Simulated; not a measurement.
The calculation's input:

```
crystal:
  lattice:
    - [4.4266194001, 0.0, 0.0]
    - [-2.2133097, 3.8335648533, 0.0]
    - [0.0, 0.0, 5.3659423236]
  atoms:
    - { symbol: Si, position: [0.0, 0.0, 0.0] }
    - { symbol: Mo, position: [0.6666666667, 0.3333333333, 0.831023659] }
    - { symbol: Mo, position: [0.3333333333, 0.6666666667, 0.6714707248] }
    - { symbol: Mo, position: [0.3333333333, 0.6666666667, 0.168976341] }
    - { symbol: Mo, position: [0.6666666667, 0.3333333333, 0.3285292752] }
    - { symbol: Mo, position: [0.0, 0.0, 0.5] }
basis:
  ecutwfc: 500
kpoints:
  mp_grid: { grid: [12, 12, 6] }
  band_path:
    path:
      - [[0.0, 0.0, 0.0], [0.5, 0.0, 0.0], [0.33333333, 0.33333333, 0.0], [0.0, 0.0, 0.0], [0.0, 0.0, 0.5], [0.5, 0.0, 0.5], [0.33333333, 0.33333333, 0.5], [0.0, 0.0, 0.5]]
      - [[0.5, 0.0, 0.5], [0.5, 0.0, 0.0]]
      - [[0.33333333, 0.33333333, 0.5], [0.33333333, 0.33333333, 0.0]]
    npoints: 14
hamiltonian:
  xc: r2scan
scf:
  occupations: { method: gaussian, width: 0.1 }
  n_extra_bands: 15
output:
  forces: true
  stress: true
  eigenvalues: true
  populations: true
  dos: { projected: true, de: 0.02, nscf_kmesh: { grid: [15, 15, 8] } }
  bader: true
  write_density: true
  write_potential: true
  elf: true
  volumetric_format: npy
```

Command:

```sh
dft run input.yaml --threads 1 --pin off --max-ram 2560MiB --backend cpu --events-out ev --progress --plain --runs-dir out
```

Below, planes, directions and counts refer to the conventional cell (a = 4.43 Å, b = 4.43 Å, c = 5.37 Å, α = 90.00°, β = 90.00°, γ = 120.00°).

Space group P-3m1; a generated structure, not necessarily the stable one; computed pressure about −3 GPa in this cell; computed without spin polarisation.

Computed with an electronic-structure code, DFT r2SCAN, scalar-relativistic, plane waves, PAW.

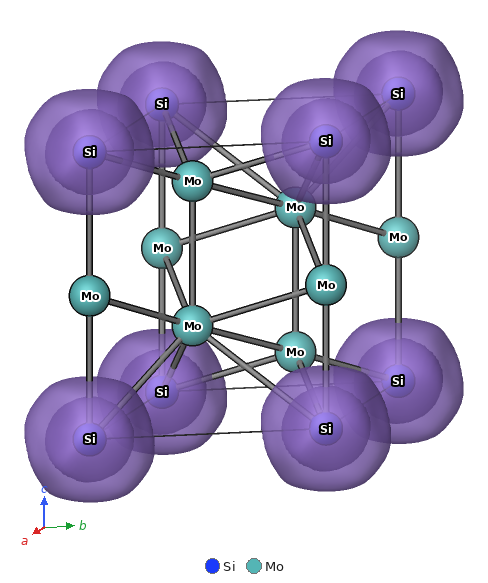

SiMo5. Isosurface of the ELF at 0.6 (purple), seen at an oblique angle. Only the valence region is drawn (cores and ρ < 0.01 e/Å³ removed). Sticks mark near contacts.

In a PAW calculation such maps are meaningful between the atoms, not at the nuclei.

Where are the electrons localised?

Answer. The surface consists of one region wrapped around Si (its valence shell), counted in one cell of 6 atoms. Any copies at cell faces, edges or corners count once.

Values along some short contacts:
Mo–Mo (2.67 Å): the ELF is about 0.35 at the midpoint. Si–Mo (2.68 Å): the ELF peaks at about 0.65 in the valence shell of Si, 0.9 Å from its nucleus, and is about 0.35 at the midpoint.

Does the calculation make it a metal, or give it a gap?

Answer. It is metallic or semimetallic at this level of theory: no gap opens.

The r2SCAN single point behind this (6 atoms in its input) needed 2.9 min of wall time on one thread of Intel Xeon at 2.7 GHz, with a peak memory of 1.1 GiB. The host was shared, so the time is rough. The program was a development build.
